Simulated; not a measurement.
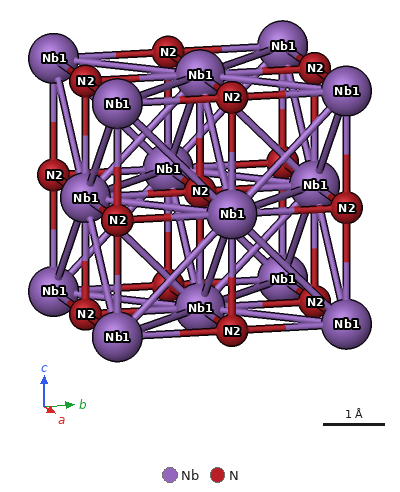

Figure 1. The structure as given in the input (ball-and-stick view of the cell 4 times as large as that of the calculation, set on its symmetry axes, seen slightly off an axis; atoms are numbered from 1 in the order of the input). Near neighbours in the crystal (not all of them lie inside the picture): Nb has 6 N at 1.96 Å and 12 Nb at 2.78 Å; N has 6 Nb at 1.96 Å.

**Geometry relaxation of NbN**

System: NbN (Fm-3m, 2 atoms in the cell).
Method: DFT, PBE, PAW with the program's default frozen-core files, scalar-relativistic, no spin polarisation.

The structure was built on a prototype by a generator; it need not be a known phase. Its volume is 0.70 times that of the source entry. It belongs to a series of runs on one base structure; here: rocksalt relaxed under pressure, PAW files. Figures and captions count atoms from 1; the log counts them from 0 in places.

**Input file**
```yaml
crystal:
  lattice:
    - [0.0, 1.9632214872, 1.9632214872]
    - [1.9632214872, 0.0, 1.9632214872]
    - [1.9632214872, 1.9632214872, 0.0]
  atoms:
    - { symbol: Nb, position: [0.0, 0.0, 0.0] }
    - { symbol: "N", position: [0.5, 0.5, 0.5] }
kpoints:
  mp_grid: { grid: [17, 17, 17] }
scf:
  occupations: { method: fermi_dirac, width: 0.1 }
hamiltonian:
  xc: pbe
  pseudopotentials: { kind: paw }
output:
  forces: true
  stress: true
  eigenvalues: true
relax:
  f_tol: 0.005
  max_steps: 40
  cell: { p_target: 240.0, stress_tol: 0.12 }
```

Hardware: 1 thread of AMD EPYC (Zen 5), 64 GiB of memory available, shared host.

Launch command:
```bash
dft run input.yaml --threads 1 --pin off --max-ram 3584MiB --backend cpu --events-out ev --progress --plain --runs-dir out
```

**What the program printed**
```
Engine: dft, x86_64-unknown-linux-gnu
Pseudopotentials: kind: paw
Pseudopotential: Nb, paw, valence charge 13, recommended cutoff 420 eV (normal), Nb.paw
Pseudopotential: N, paw, valence charge 5, recommended cutoff 420 eV (normal), N.paw
Functional definition: PBE
  parameter kappa = 0.804
  parameter beta = 0.06672455060314922
  exchange = pbe_x(kappa = kappa, mu = beta*pi^2/3)
  correlation = pbe_c(beta = beta)
Crystal: 2 atoms, lattice volume = 15.133 Å³
Basis set: ecut = 420 eV, 307 PW (Γ), exchange–correlation on 40×40×40 points (8 copies of the dense FFT grid, shifted against one another)
Bands: 13, of which v1, the nominal top of the filled ones, is band 9 counted from 1 (8 counted from 0)
Symmetry: 48 space group operations
Space group: Fm-3m (ITA 225), of the structure as read, at distance tolerance 2.5e-5 Å
k-points: 165 of 4913
Non-local potential: Nb, projectors of the file, l = 0: 3, l = 1: 2, l = 2: 2, l = 3: 1
Non-local potential: N, projectors of the file, l = 0: 2, l = 1: 2, l = 2: 1
PAW form: soft (Blöchl's): semilocal exchange-correlation on the pseudo side does not see the compensation charge
PAW one-centre angular grid: Nb, 590 points (default); XC on 64 Gauss nodes
PAW one-centre angular grid: N, 110 points (default); XC on 64 Gauss nodes
Initial density: superposition of atomic densities (neutral atoms: chi_scale 0, normalization atom), corrected by the library's trained network
Initial wavefunctions: pseudopotential atomic-orbital guess
Functional: x = pbe(κ = 0.804, μ = 0.2195149727645171), c = pbe(β = 0.06672455060314922)
SCF iter   1: F=—  HF=-4934.740009 eV  |F-HF|=—  |Δ(HF+E_count)|=         —  Δρ=1.19e-2  dr2=1.94e-2  ethr=1.77e-3  ⟨swp⟩=5.0  Hψ=26294  notcnv=0  defer=8
automatic band count: the SCF goes on with 17 bands, as 13 were too few: the levels above may hold too much charge
preconditioner: auto → none  [metal: Δε(μ)=0.017 eV  Ē_g=28.194 eV  σ=0.100 eV  W_gap=0.04  n_scr=8 (ndim 8)  ℏωp=38.2 eV  f_vac=0.000  D(μ)=0.58/eV (n_scr^D=0)  sad-step TF]
SCF iter   2: F=—  HF=-4934.738210 eV  |F-HF|=—  |Δ(HF+E_count)|=   1.80e-3  Δρ=8.03e-3  dr2=9.55e-3  ethr=1.08e-4  ⟨swp⟩=1.0  Hψ=4125  notcnv=0  defer=14
SCF iter   3: F=—  HF=-4934.736085 eV  |F-HF|=—  |Δ(HF+E_count)|=   2.12e-3  Δρ=7.69e-4  dr2=3.44e-5  ethr=5.31e-5  ⟨swp⟩=2.1  Hψ=3139  notcnv=0  defer=14
SCF iter   4: F=—  HF=-4934.736113 eV  |F-HF|=—  |Δ(HF+E_count)|=   2.78e-5  Δρ=1.85e-4  dr2=4.83e-6  ethr=1.91e-7  ⟨swp⟩=2.2  Hψ=3729  notcnv=0  defer=14
iter 5 did not close the SCF: its close was put off for the readings that it lacked (scf_convergence_deferred on its scf_iter line)
SCF iter   5: F=-4934.736111 eV  HF=-4934.736111 eV  |F-HF|=3.29e-8  |Δ(HF+E_count)|=   2.02e-6  Δρ=1.73e-5  dr2=4.56e-8  ethr=2.68e-8  ⟨swp⟩=2.1  Hψ=3753  notcnv=0  defer=14
SCF iter   6: F=-4934.736111 eV  HF=-4934.736111 eV  |F-HF|=8.37e-11  |Δ(HF+E_count)|=   6.60e-9  Δρ=1.68e-6  dr2=1.07e-10  ethr=2.53e-10  ⟨swp⟩=5.4  Hψ=12585  notcnv=0
SCF 1 converged in 6 iterations: F = -4934.736111 eV  dr2 = 1.07e-10
  greatest PAW one-centre occupation: 0.999 electrons in one spin orbital (limit 2), on the Nb atom at site 0 (counted from 0), in its partial waves of l = 0
relax step   1: F+E_penalty+E_count = -4934.73611119 eV  Δ(F+E_penalty+E_count) = +0.000e0 eV  max|allowed force component| = 9.466e-30 eV/Å  Δτ_max = 0.0000 Å  P = +236.305 GPa  Ω = 15.133 Å³  (6 SCF iters, dr2 threshold 1.00e-7 eV, accepted)
Crystal: 2 atoms, lattice volume = 15.059 Å³
Basis set: ecut = 420 eV, 283 PW (Γ), exchange–correlation on 40×40×40 points (8 copies of the dense FFT grid, shifted against one another)
Bands: 17, of which v1, the nominal top of the filled ones, is band 9 counted from 1 (8 counted from 0)
Initial density: handed on by an earlier stage of this run
Initial wavefunctions: those handed on with the density
iter 1 solved again at ethr=2.30e-6 eV; its pass at ethr=3.10e-3 eV (dr2=4.14e-4 eV) is discarded
SCF iter   1: F=—  HF=-4934.625696 eV  |F-HF|=—  |Δ(HF+E_count)|=         —  Δρ=1.77e-3  dr2=3.90e-4  ethr=2.30e-6  ⟨swp⟩=1.4  Hψ=13550  notcnv=0
preconditioner: auto → none  [metal: Δε(μ)=0.028 eV  Ē_g=28.245 eV  σ=0.100 eV  W_gap=0.07  n_scr=8 (ndim 8)  ℏωp=38.3 eV  f_vac=0.000  D(μ)=0.59/eV (n_scr^D=0)]
SCF iter   2: F=—  HF=-4934.625606 eV  |F-HF|=—  |Δ(HF+E_count)|=   8.98e-5  Δρ=6.93e-4  dr2=6.73e-5  ethr=2.17e-6  ⟨swp⟩=1.0  Hψ=2805  notcnv=0
SCF iter   3: F=—  HF=-4934.625600 eV  |F-HF|=—  |Δ(HF+E_count)|=   6.08e-6  Δρ=8.59e-5  dr2=6.05e-7  ethr=3.74e-7  ⟨swp⟩=1.5  Hψ=3187  notcnv=0
iter 4 did not close the SCF: its close was put off for the readings that it lacked (scf_convergence_deferred on its scf_iter line)
SCF iter   4: F=-4934.625600 eV  HF=-4934.625600 eV  |F-HF|=2.60e-9  |Δ(HF+E_count)|=   4.78e-8  Δρ=1.39e-5  dr2=1.28e-8  ethr=3.36e-9  ⟨swp⟩=2.1  Hψ=3456  notcnv=0
iter 5 did not close the SCF: its close was put off for the readings that it lacked (scf_convergence_deferred on its scf_iter line)
SCF iter   5: F=-4934.625600 eV  HF=-4934.625600 eV  |F-HF|=1.46e-11  |Δ(HF+E_count)|=   1.42e-9  Δρ=1.22e-6  dr2=6.30e-11  ethr=7.08e-11  ⟨swp⟩=2.4  Hψ=4343  notcnv=0
SCF iter   6: F=-4934.625600 eV  HF=-4934.625600 eV  |F-HF|=0.00e0  |Δ(HF+E_count)|=  2.91e-11  Δρ=1.66e-7  dr2=2.69e-12  ethr=1.00e-12  ⟨swp⟩=1.0  Hψ=6481  notcnv=0
SCF 2 converged in 6 iterations: F = -4934.625600 eV  dr2 = 2.69e-12
  greatest PAW one-centre occupation: 0.999 electrons in one spin orbital (limit 2), on the Nb atom at site 0 (counted from 0), in its partial waves of l = 1
relax step   2: F+E_penalty+E_count = -4934.62560018 eV  Δ(F+E_penalty+E_count) = +1.105e-1 eV  max|allowed force component| = 8.546e-31 eV/Å  Δτ_max = 0.0000 Å  P = +242.094 GPa  Ω = 15.059 Å³  energy of the carried Pulay correction = +2.861e-4 eV  (6 SCF iters, dr2 threshold 2.00e-7 eV, accepted)
Crystal: 2 atoms, lattice volume = 15.086 Å³
iter 1 solved again at ethr=3.03e-7 eV; its pass at ethr=3.10e-3 eV (dr2=5.45e-5 eV) is discarded
SCF iter   1: F=—  HF=-4934.665758 eV  |F-HF|=—  |Δ(HF+E_count)|=         —  Δρ=6.40e-4  dr2=5.13e-5  ethr=3.03e-7  ⟨swp⟩=1.0  Hψ=13456  notcnv=0
preconditioner: auto → none  [metal: Δε(μ)=0.033 eV  Ē_g=28.219 eV  σ=0.100 eV  W_gap=0.08  n_scr=8 (ndim 8)  ℏωp=38.2 eV  f_vac=0.000  D(μ)=0.59/eV (n_scr^D=0)]
SCF iter   2: F=—  HF=-4934.665758 eV  |F-HF|=—  |Δ(HF+E_count)|=   9.25e-7  Δρ=2.51e-4  dr2=8.89e-6  ethr=2.85e-7  ⟨swp⟩=1.0  Hψ=2805  notcnv=0
iter 3 did not close the SCF: its close was put off for the readings that it lacked (scf_convergence_deferred on its scf_iter line)
SCF iter   3: F=-4934.665755 eV  HF=-4934.665755 eV  |F-HF|=2.92e-8  |Δ(HF+E_count)|=   2.25e-6  Δρ=3.12e-5  dr2=8.08e-8  ethr=4.94e-8  ⟨swp⟩=1.6  Hψ=3213  notcnv=0
iter 4 did not close the SCF: its close was put off for the readings that it lacked (scf_convergence_deferred on its scf_iter line)
SCF iter   4: F=-4934.665755 eV  HF=-4934.665755 eV  |F-HF|=2.96e-10  |Δ(HF+E_count)|=   6.32e-9  Δρ=5.00e-6  dr2=1.63e-9  ethr=4.49e-10  ⟨swp⟩=2.0  Hψ=3445  notcnv=0
iter 5 did not close the SCF: its close was put off for the readings that it lacked (scf_convergence_deferred on its scf_iter line)
SCF iter   5: F=-4934.665755 eV  HF=-4934.665755 eV  |F-HF|=4.55e-12  |Δ(HF+E_count)|=  2.35e-10  Δρ=4.44e-7  dr2=7.61e-12  ethr=9.05e-12  ⟨swp⟩=2.5  Hψ=4358  notcnv=0
SCF iter   6: F=-4934.665755 eV  HF=-4934.665755 eV  |F-HF|=9.09e-13  |Δ(HF+E_count)|=  4.55e-12  Δρ=6.07e-8  dr2=3.17e-13  ethr=1.00e-12  ⟨swp⟩=1.0  Hψ=6270  notcnv=0
SCF 3 converged in 6 iterations: F = -4934.665755 eV  dr2 = 3.17e-13
relax step   3: F+E_penalty+E_count = -4934.66575527 eV  Δ(F+E_penalty+E_count) = -4.016e-2 eV  max|allowed force component| = 1.479e-30 eV/Å  Δτ_max = 0.0000 Å  P = +239.993 GPa  Ω = 15.086 Å³  energy of the carried Pulay correction = +1.828e-4 eV  (6 SCF iters, dr2 threshold 2.00e-7 eV, accepted)
Initial wavefunctions: pseudopotential atomic-orbital guess (no wavefunctions were taken with the density)
iter 1 solved again at ethr=2.96e-9 eV; its pass at ethr=3.10e-3 eV (dr2=5.33e-7 eV) is discarded
SCF iter   1: F=—  HF=-4934.665543 eV  |F-HF|=—  |Δ(HF+E_count)|=         —  Δρ=2.20e-5  dr2=1.04e-8  ethr=2.96e-9  ⟨swp⟩=3.7  Hψ=21926  notcnv=0
preconditioner: auto → none  [metal: Δε(μ)=0.032 eV  Ē_g=28.220 eV  σ=0.100 eV  W_gap=0.08  n_scr=8 (ndim 8)  ℏωp=38.2 eV  f_vac=0.000  D(μ)=0.59/eV (n_scr^D=0)]
SCF iter   2: F=—  HF=-4934.665554 eV  |F-HF|=—  |Δ(HF+E_count)|=   1.10e-5  Δρ=1.08e-5  dr2=1.97e-9  ethr=5.77e-11  ⟨swp⟩=2.1  Hψ=4322  notcnv=0
iter 3 did not close the SCF: its close was put off for the readings that it lacked (scf_convergence_deferred on its scf_iter line)
SCF iter   3: F=-4934.665554 eV  HF=-4934.665554 eV  |F-HF|=2.73e-11  |Δ(HF+E_count)|=   4.48e-9  Δρ=1.03e-6  dr2=3.66e-11  ethr=1.10e-11  ⟨swp⟩=2.0  Hψ=3648  notcnv=0
iter 4 did not close the SCF: its close was put off for the readings that it lacked (scf_convergence_deferred on its scf_iter line)
SCF iter   4: F=-4934.665554 eV  HF=-4934.665554 eV  |F-HF|=0.00e0  |Δ(HF+E_count)|=  3.82e-11  Δρ=1.05e-7  dr2=4.59e-13  ethr=1.00e-12  ⟨swp⟩=1.0  Hψ=2806  notcnv=0
iter 5 did not close the SCF: its close was put off for the readings that it lacked (scf_convergence_deferred on its scf_iter line)
SCF iter   5: F=-4934.665554 eV  HF=-4934.665554 eV  |F-HF|=9.09e-13  |Δ(HF+E_count)|=  9.09e-13  Δρ=1.27e-8  dr2=1.15e-14  ethr=1.00e-12  ⟨swp⟩=1.0  Hψ=2805  notcnv=0
iter 6 did not close the SCF: its close was put off for the readings that it lacked (scf_convergence_deferred on its scf_iter line)
SCF iter   6: F=-4934.665554 eV  HF=-4934.665554 eV  |F-HF|=9.09e-13  |Δ(HF+E_count)|=  9.09e-13  Δρ=2.98e-9  dr2=2.35e-16  ethr=1.00e-12  ⟨swp⟩=1.0  Hψ=2805  notcnv=0
SCF iter   7: F=-4934.665554 eV  HF=-4934.665554 eV  |F-HF|=9.09e-13  |Δ(HF+E_count)|=  1.82e-12  Δρ=4.59e-10  dr2=2.29e-17  ethr=1.00e-12  ⟨swp⟩=1.0  Hψ=6277  notcnv=0
SCF 4 converged in 7 iterations: F = -4934.665554 eV  dr2 = 2.29e-17
relax step   4: F+E_penalty+E_count = -4934.66555362 eV  Δ(F+E_penalty+E_count) = +2.017e-4 eV  max|allowed force component| = 2.991e-30 eV/Å  Δτ_max = 0.0000 Å  P = +239.973 GPa  Ω = 15.086 Å³  stress off target by 2.71e-2 GPa  SCF on the basis re-selected at this cell (its energy is not comparable with the rows above)  (7 SCF iters)
```

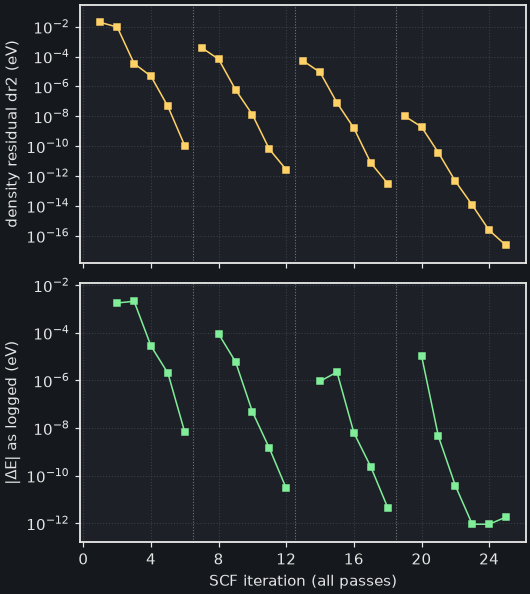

Figure 2. Convergence of the self-consistent field: density residual dr2 and size of the energy change against the SCF iteration. The dotted lines part the SCF passes of the relaxation: geometry steps, rejected trials and re-solves on a re-selected basis. The passes take 6, 6, 6 and 7 iterations.

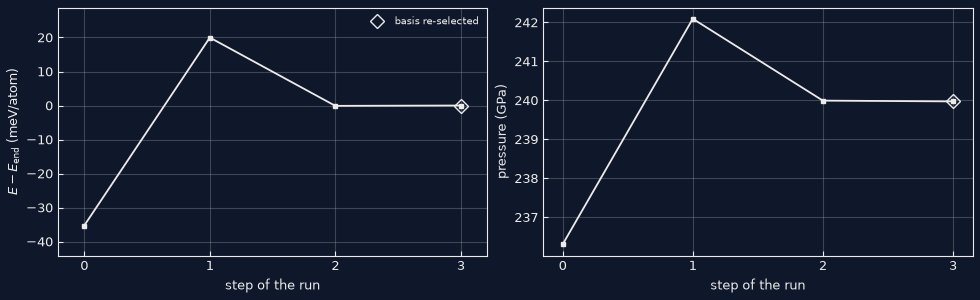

Figure 3. Progress of the relaxation, step by step (the first geometry is step 0 here and step 1 in the log). The atoms keep their places relative to the cell (all moves are under 0.005 Å). The volume changes by −0.3 %, with a = b = c 3.926 → 3.922 Å (−0.1 %). The space group stays Fm-3m (No. 225). After 2 geometry steps the energy has risen by 35.2 meV per atom. All forces vanish by symmetry, so only the cell relaxes. Pressure: 236.30 GPa at the start and 239.97 GPa at the end. A last SCF at the same geometry on a re-selected plane-wave basis shifts the energy by +0.1 meV per atom.

```
basis re-selected at this cell: Δ(F+E_penalty+E_count) = +2.017e-4 eV, ΔP = -0.020 GPa vs the last step (what re-selecting the basis moved, of the pressure what is left beyond the Pulay correction that the steps carried, after the strain that the cell walked since its last selection, with what the two solves' SCF thresholds leave and, on support functions, any second-order correction that the steps lacked; it is no measure of the basis error at this ecutwfc). This SCF's stress stands 2.71e-2 GPa from its target on what of the cell is left free (relax.cell.stress_tol is 1.20e-1 GPa) and its largest allowed force component is 2.99e-30 eV/Å (relax.f_tol is 5.00e-3 eV/Å): within both
SCF converged after 7 iterations
Free energy (F): -4934.665554 eV
Harris-Foulkes:  -4934.665554 eV  (|F-HF|=9.09e-13)
Internal energy: -4934.646408 eV  (E = F + TS)
E sigma→0 (E₀):  -4934.655981 eV
Entropy (-TS):   -0.019145 eV (-9.573 meV/atom)
Fermi energy:    29.377135 eV
--- Per-component energies (eV) ---
  E_band       = 134.634551
  E_kinetic    = 566.213640
  E_local      = -486.292723  (includes V_loc(G=0)·N_el)
  E_nonlocal   = 167.723569
  E_hartree    = 161.292548
  E_xc         = -247.337775
  E_vxc        = -305.153485  (∫ρ·V_xc dr)
  E_paw        = -3203.510020  (= ΣΔE_a)
  E_vpaw       = -130.441652  (= ΣTr[D̂ρ^β])
  E_aug_tail   = 0.000106  (compensation charges beyond the density's cutoff)
  E_ewald      = -1892.735754
  E_smearing   = -0.019145  (= −TS)
  E_closure    = 0.000000  (closes the sum)
  Σ components = -4934.665554   (vs F -4934.665554, Δ=0.00e0)
--- Forces (eV/Å), atoms counted from 1 ---
  atom   1  Nb    -0.00000000    -0.00000000    -0.00000000
  atom   2  N      0.00000000     0.00000000     0.00000000
  max |Σ_I F_I| component: 5.59e-30 eV/Å
--- Stress (GPa, compression-positive) ---
      239.972877       0.000000      -0.000000
        0.000000     239.972877       0.000000
        0.000000       0.000000     239.972877
  P = ⅓ Tr σ = 239.9729 GPa (2399.729 kbar)
--- Band table (eV; the first three rows and the last of 165) ---
  k-point 0: bands = ["-27.0416", "-1.9771", "-1.9771", "-1.9771", "9.9801", "25.0981", "25.0981", "25.0981", "26.3446", "26.3446", "26.3446", "29.3422", "29.3422", "36.3909", "38.3500", "59.1340", "59.1340"]
  k-point 1: bands = ["-27.0230", "-2.1137", "-1.9849", "-1.9849", "10.1412", "24.5007", "24.5795", "24.5795", "26.5567", "26.5567", "26.7413", "29.9095", "29.9095", "36.5899", "38.7141", "57.7694", "58.3101"]
  k-point 2: bands = ["-26.9693", "-2.4893", "-2.0073", "-2.0073", "10.5896", "23.4230", "23.5902", "23.5902", "27.0018", "27.0018", "27.3046", "31.2265", "31.2265", "37.1231", "39.7463", "55.6658", "56.4027"]
  k-point 164: bands = ["-26.2687", "-3.9687", "-3.7693", "-3.1757", "11.3361", "20.5701", "22.5427", "22.7070", "28.8741", "29.7075", "34.2569", "36.1897", "37.1615", "44.7453", "45.5143", "46.5819", "50.9852"]
--- Relaxed structure (3 steps of the walk, 3 accepted, 1 SCFs on fresh bases) ---
  F+E_penalty+E_count = -4934.66555362 eV   max|allowed force component| = 2.991e-30 eV/Å   (the final SCF, on the basis selected at the relaxed cell)
  cell:  # Å, volume = 15.0860 Å³
    - [1.7451649212667395e-33, 1.961167197295758, 1.961167197295758]
    - [1.961167197295758, 6.623983642764267e-34, 1.961167197295758]
    - [1.961167197295758, 1.961167197295758, 5.732293537007538e-34]
  atoms:
    - { symbol: Nb, position: [-1.11768139042356e-37, 1.1176813904234146e-37, 2.3950315509127735e-37] }
    - { symbol: N, position: [0.5, 0.5, 0.5] }
```

**Trajectory as extended XYZ (Å, eV, eV/Å), 4 frames, from step=1 to step=4**
```
2
Lattice="0.0000 1.9632 1.9632 1.9632 0.0000 1.9632 1.9632 1.9632 0.0000" Properties=species:S:1:pos:R:3:forces:R:3 step=1 energy=-4934.73611 pressure_GPa=236.30
Nb    0.0000    0.0000    0.0000    0.0000   0.0000   0.0000
N     1.9632    1.9632    1.9632    0.0000   0.0000   0.0000
2
Lattice="0.0000 1.9600 1.9600 1.9600 0.0000 1.9600 1.9600 1.9600 0.0000" Properties=species:S:1:pos:R:3:forces:R:3 step=2 energy=-4934.62560 pressure_GPa=242.09
Nb    0.0000    0.0000    0.0000    0.0000   0.0000   0.0000
N     1.9600    1.9600    1.9600    0.0000   0.0000   0.0000
2
Lattice="0.0000 1.9612 1.9612 1.9612 0.0000 1.9612 1.9612 1.9612 0.0000" Properties=species:S:1:pos:R:3:forces:R:3 step=3 energy=-4934.66575 pressure_GPa=239.99
Nb    0.0000    0.0000    0.0000    0.0000   0.0000   0.0000
N     1.9612    1.9612    1.9612    0.0000   0.0000   0.0000
2
Lattice="0.0000 1.9612 1.9612 1.9612 0.0000 1.9612 1.9612 1.9612 0.0000" Properties=species:S:1:pos:R:3:forces:R:3 step=4 energy=-4934.66555 pressure_GPa=239.97
Nb    0.0000    0.0000    0.0000    0.0000   0.0000   0.0000
N     1.9612    1.9612    1.9612    0.0000   0.0000   0.0000
```

**Key numbers**

| quantity | value |
| --- | --- |
| outcome | converged |
| space group (tolerance 0.01 Å) | Fm-3m (225) |
| electrons treated | 18 |
| free energy | −4934.6656 eV |
| Fermi energy | 29.377 eV |
| pressure | 239.97 GPa |
| final volume | 15.09 Å³ |
| largest force (length of the vector) at the end | under 0.001 eV/Å |
| final cell | a = 2.774 Å, b = 2.774 Å, c = 2.774 Å, α = 60.00°, β = 60.00°, γ = 60.00° |
| wall time | 3.9 s |
| peak memory | 0.38 GiB |

**Notes**

The cell was relaxed to the target pressure of the input; what is minimised is then the enthalpy E + pV.
